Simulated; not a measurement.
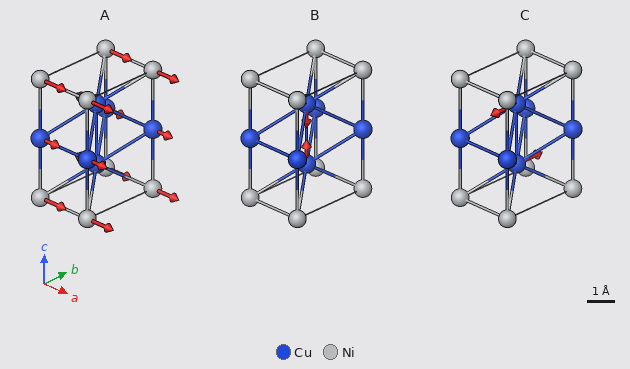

Modes of crystalline Cu3Ni (a generated structure), space group Pmmm (No. 47), at the zone centre. The red arrows are the displacements of the atoms (eigenvector over the root of the mass), of arbitrary overall length and sign. The picture is a ball-and-stick view of the cell of the calculation, seen from a free direction.

Method: DFT PBE, scalar-relativistic, plane waves, PAW.

The frequencies depend somewhat on the k-mesh and the smearing.

> Which are infrared-active and which Raman-active?

A is B₃u, infrared-active by symmetry (183 cm⁻¹). B is A_g, Raman-active by symmetry (224 cm⁻¹). C is B₃g, Raman-active by symmetry (178 cm⁻¹). The crystal has a centre of inversion, so no mode is both. In a metal the free carriers screen the infrared response.

Time and hardware: the PBE phonon run behind this took 17 min of wall time on one thread of AMD EPYC 9R45 (Zen 5), with a peak memory of 1.5 GiB. The host was shared, so the time is rough. The program was a development build.
